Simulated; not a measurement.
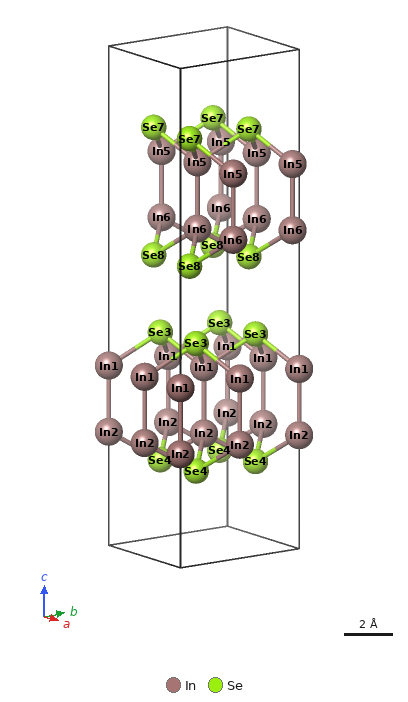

Fig. 1: The structure (ball-and-stick view of the 2 × 2 repeat of the cell, with the vacuum cut short, seen slightly off an axis; atoms are numbered from 1 in the order of the input).

## Mending a single-point calculation on InSe

System: InSe (slab, 8 atoms in the cell).
Method of run A: DFT, PBE, dispersion d3bj, plane waves, PAW, PAW set soft_1, no spin polarisation.

The run did not end well. Text and figures count atoms from 1; the logs count them from 0 in places.

## The input, run A
```yaml
crystal:
  lattice:
    - [4.0270577508, 0.0, 0.0]
    - [-2.0135288754, 3.4875343147, 0.0]
    - [0.0, 0.0, 28.2720995818]
  atoms:
    - { symbol: In, position: [0.0, 0.0, 0.3038549455] }
    - { symbol: In, position: [0.0, 0.0, 0.2049876945] }
    - { symbol: Se, position: [0.3333333333, 0.6666666667, 0.3496751192] }
    - { symbol: Se, position: [0.3333333333, 0.6666666667, 0.1591675209] }
    - { symbol: In, position: [0.0, 0.8888888889, 0.6114390981] }
    - { symbol: In, position: [0.0, 0.8888888889, 0.5125718471] }
    - { symbol: Se, position: [0.3333333333, 1.5555555556, 0.6572592717] }
    - { symbol: Se, position: [0.3333333333, 1.5555555556, 0.4667516734] }
basis:
  ecutwfc: 420
kpoints:
  mp_grid: { grid: [9, 9, 1] }
hamiltonian:
  xc: pbe
  pseudopotentials: { kind: paw, paw: { folder: soft_1 } }
  dispersion: d3bj
scf:
  occupations: { method: gaussian, width: 0.05 }
  max_iter: 3
output:
  forces: true
  eigenvalues: true
efield:
  axis: 3
  dipole_correction: true
  ramp_width: 0.04
```

Command:
```bash
dft run input.yaml --threads 1 --pin off --max-ram 3072MiB --backend cpu --events-out ev --progress --plain --runs-dir out
```

Hardware: 1 thread of Intel Xeon @ 2.50GHz (Skylake/Cascade Lake), 32 GiB of memory available, shared host.

## Output, shortened to warnings, some set-up lines, iterations and results (run A)
```
Error: did not converge after 3 iterations: dr2 = 1.51e-1 (threshold 1.00e-7), under the density mixer `msr1`, which `scf.mixing.algorithm: auto` chose by the deck's other keys (type `scf.mixing.algorithm: msr1` to keep it); raise `scf.max_iter`, which need not help a stalled SCF, or adjust the mixing (`scf.mixing`) or, under a smearing, its width (`scf.occupations.width`, in either direction: …
Basis set: ecut = 420 eV, 7811 PW (Γ), exchange–correlation on 54×54×384 points (8 copies of the dense FFT grid, shifted against one another)
Symmetry: 1 space group operations
k-points: 41 of 81 (time reversal used)
Initial density: superposition of atomic densities (neutral atoms: chi_scale 0, normalization atom)
[...]
SCF iter   1: F=—  HF=-44274.986288 eV  |F-HF|=—  |Δ(HF+E_count)|=         —  Δρ=2.25e-2  dr2=3.93e0  ethr=3.10e-3  p=-0.000 e·Å  D=-2.65e-6 V/Å  ΔV_dip=0.00 eV  …
SCF iter   2: F=—  HF=-44274.144618 eV  |F-HF|=—  |Δ(HF+E_count)|=   8.42e-1  Δρ=1.12e-2  dr2=6.45e-1  ethr=3.10e-3  p=0.000 e·Å  D=1.52e-6 V/Å  ΔV_dip=-0.00 eV  …
SCF iter   3: F=—  HF=-44274.079496 eV  |F-HF|=—  |Δ(HF+E_count)|=   6.51e-2  Δρ=5.88e-3  dr2=1.51e-1  ethr=5.56e-4  p=0.000 e·Å  D=1.76e-6 V/Å  ΔV_dip=-0.00 eV  …
Error: did not converge after 3 iterations: dr2 = 1.51e-1 (threshold 1.00e-7), under the density mixer `msr1`, which `scf.mixing.algorithm: auto` chose by the deck's other keys (type `scf.mixing.algorithm: msr1` to keep it); raise `scf.max_iter`, which need not help a stalled SCF, or adjust the …
```

**What went wrong, and how is the input to be mended?**

The input was spoiled on purpose: too few SCF iterations. The cap is below what the field needs. The run did not converge: “did not converge after 3 iterations: dr2 = 1.51e-1 (threshold 1.00e-7), under the density mixer `msr1`, which `scf.mixing.algorithm: auto` chose by the deck's other keys (type `scf.mixing.algorithm: msr1` to keep it) …” Its last values aren't those of a finished run. Likely cause: The residual was still falling when the limit of 3 iterations cut the run off.

A run of the same system that converges differs from this input as follows (lines with − go, lines with + come):
```diff
-  max_iter: 3
```

## Output, shortened to warnings, some set-up lines, iterations and results (run B)
```
Basis set: ecut = 420 eV, 7811 PW (Γ), exchange–correlation on 54×54×384 points (8 copies of the dense FFT grid, shifted against one another)
Symmetry: 1 space group operations
k-points: 41 of 81 (time reversal used)
Initial density: superposition of atomic densities (neutral atoms: chi_scale 0, normalization atom)
[...]
SCF iter   1: F=—  HF=-44274.986009 eV  |F-HF|=—  |Δ(HF+E_count)|=         —  Δρ=2.25e-2  dr2=3.92e0  ethr=3.10e-3  p=-0.000 e·Å  D=-2.65e-6 V/Å  ΔV_dip=0.00 eV  …
SCF iter   2: F=—  HF=-44274.137014 eV  |F-HF|=—  |Δ(HF+E_count)|=   8.49e-1  Δρ=1.11e-2  dr2=6.40e-1  ethr=3.10e-3  p=0.000 e·Å  D=3.28e-5 V/Å  ΔV_dip=-0.00 eV  …
SCF iter   3: F=—  HF=-44274.077181 eV  |F-HF|=—  |Δ(HF+E_count)|=   5.98e-2  Δρ=5.91e-3  dr2=1.50e-1  ethr=5.52e-4  p=-0.000 e·Å  D=-3.12e-5 V/Å  ΔV_dip=0.00 eV  …
SCF iter   4: F=—  HF=-44274.081957 eV  |F-HF|=—  |Δ(HF+E_count)|=   4.78e-3  Δρ=1.64e-3  dr2=7.83e-2  ethr=1.29e-4  p=0.000 e·Å  D=1.08e-4 V/Å  ΔV_dip=-0.00 eV  …
SCF iter   5: F=—  HF=-44274.079439 eV  |F-HF|=—  |Δ(HF+E_count)|=   2.52e-3  Δρ=1.03e-3  dr2=3.51e-2  ethr=6.75e-5  p=-0.000 e·Å  D=-9.92e-5 V/Å  ΔV_dip=0.00 eV  …
SCF iter   6: F=—  HF=-44274.077436 eV  |F-HF|=—  |Δ(HF+E_count)|=   2.00e-3  Δρ=4.64e-4  dr2=5.22e-3  ethr=3.03e-5  p=0.000 e·Å  D=1.10e-5 V/Å  ΔV_dip=-0.00 eV  …
SCF iter   7: F=—  HF=-44274.077386 eV  |F-HF|=—  |Δ(HF+E_count)|=   5.05e-5  Δρ=1.22e-4  dr2=2.50e-4  ethr=4.50e-6  p=-0.000 e·Å  D=-1.83e-4 V/Å  ΔV_dip=0.01 eV  …
SCF iter   8: F=—  HF=-44274.077453 eV  |F-HF|=—  |Δ(HF+E_count)|=   6.69e-5  Δρ=5.22e-5  dr2=9.92e-5  ethr=2.16e-7  p=0.002 e·Å  D=7.89e-4 V/Å  ΔV_dip=-0.02 eV  …
SCF iter   9: F=—  HF=-44274.077504 eV  |F-HF|=—  |Δ(HF+E_count)|=   5.11e-5  Δρ=1.87e-5  dr2=2.56e-6  ethr=8.55e-8  p=-0.000 e·Å  D=-9.86e-5 V/Å  ΔV_dip=0.00 eV  …
SCF iter  10: F=—  HF=-44274.077505 eV  |F-HF|=—  |Δ(HF+E_count)|=   5.50e-7  Δρ=8.22e-6  dr2=2.14e-7  ethr=2.21e-9  p=-0.000 e·Å  D=-3.15e-6 V/Å  ΔV_dip=0.00 eV  …
SCF iter  11: F=-44274.077505 eV  HF=-44274.077505 eV  |F-HF|=1.77e-8  |Δ(HF+E_count)|=   2.89e-7  Δρ=3.23e-6  dr2=3.71e-8  ethr=8.62e-11  p=-0.000 e·Å  D=-8.17e-6 V/Å  …
SCF 1 converged in 11 iterations: F = -44274.077505 eV  dr2 = 3.71e-8
SCF converged after 11 iterations
Free energy (F): -44274.077505 eV
Harris-Foulkes:  -44274.077505 eV  (|F-HF|=1.77e-8)
Internal energy: -44274.077505 eV  (E = F + TS)
E sigma→0 (E₀):  -44274.077505 eV
Fermi energy:    2.223865 eV
Dipole field:    D = 0.000073 V/Å  (p = 0.000161 e·Å, saw-weighted, corrected)
Work function:   Φ+ = 5.0761 eV   Φ− = 5.0782 eV
Levels:          The Fermi level and band energies are counted from a zero that moves with the ramp; work functions are not
--- Per-component energies (eV) ---
  E_band       = -2426.374912
  E_kinetic    = 1314.961913
  E_local      = -82342.657781  (includes V_loc(G=0)·N_el)
  E_nonlocal   = -108.739642
  E_hartree    = 40644.966809
  E_xc         = -910.747701
  E_vxc        = -716.978365  (∫ρ·V_xc dr)
  E_paw        = -25358.511849  (= ΣΔE_a)
  E_vpaw       = -1862.904337  (= ΣTr[D̂ρ^β])
  E_aug_tail   = -0.000885  (compensation charges beyond the density's cutoff)
  E_efield     = 0.000000  (sawtooth field / dipole correction)
  E_vefield    = 0.000000  (∫n·V_field dr)
  E_ewald      = 22488.670780
  E_disp       = -2.019149  (pairwise vdW)
  E_smearing   = -0.000000  (= −TS)
  E_closure    = 0.000000  (closes the sum)
  Σ components = -44274.077505   (vs F -44274.077505, Δ=0.00e0)
--- Forces (eV/Å), atoms counted from 1 ---
  atom   1  In     0.00369437    -0.00319537    -0.04803869
  atom   2  In    -0.00234185     0.00337051    -0.00898811
  atom   3  Se    -0.03250084     0.05410602    -0.17957571
  atom   4  Se    -0.00076501     0.00099434     0.00645716
  atom   5  In     0.00174795    -0.00371320     0.00904356
  atom   6  In    -0.00091995     0.00479670     0.04807824
  atom   7  Se     0.00047859    -0.00115962    -0.00652520
  atom   8  Se     0.03060677    -0.05519949     0.17953296
  max |Σ_I F_I| component: 1.58e-5 eV/Å
```

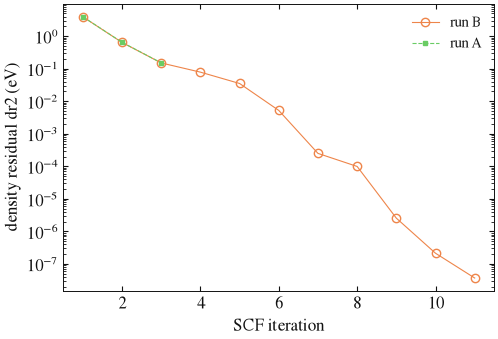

Fig. 2: Convergence of the two runs: density residual dr2 against the SCF iteration. Run B takes 11 iterations in all, and run A stops after 3.

## The two runs side by side

```tsv
quantity	run A	run B
outcome	not converged	converged
free energy per atom (eV)	–	−5534.2597
gap on the mesh (eV)	–	1.01
work function (eV)	–	5.08
largest force (eV/Å)	–	0.190
SCF iterations	–	11
irreducible k-points	–	41
plane waves at Γ	–	7811
wall time (shared host)	1.8 min	2.1 min
```
